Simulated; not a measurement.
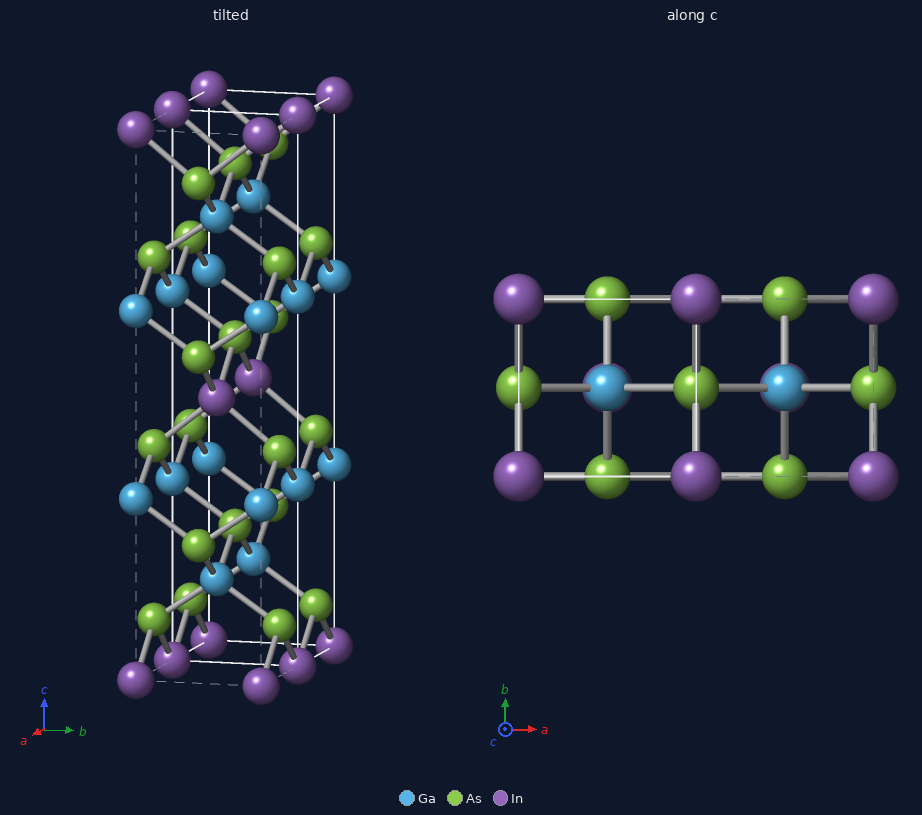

Ball-and-stick drawing of the structure, looking slightly off an axis and along the c axis. The structure is repeated 2×1×1 times; solid lines mark one conventional unit cell.

InGa₂As₃, space group I-4m2 (No. 119), a = 4.10 Å, b = 4.10 Å, c = 17.53 Å, α = 90.00°, β = 90.00°, γ = 90.00°.

Theory: DFT, HSE06, plane waves, PAW. Numerical settings: plane waves up to 420 eV, k-points about 0.36 Å⁻¹ apart, Fermi-Dirac smearing of 0.02 eV, no spin polarisation.

### What does the calculation say: metal or gapped?

A semiconductor at this level, with a gap of 0.83 eV, direct.

### Which way would the volume go on relaxing?

The computed pressure is 0.3 GPa (compressed: it would expand).

Origin of the cell: a structure type filled with these elements by a generator (whether the compound takes this form wasn't checked). Earlier steps of the study, as a rule a relaxation of our own, may have changed the cell and positions, so they can lie some per cent off the listed ones. It was the input of a calculation with the program.

A run of the HSE06 single point behind this (6 atoms in its input) took 9.7 min of wall time on 4 threads of Arm Neoverse V2, with a peak memory of 5.1 GiB. The command was `dft run input.yaml --threads 4 --pin off --max-ram 6451MiB --backend cpu --events-out ev --progress --plain --runs-dir out`. The host was shared, and the program was a development build.
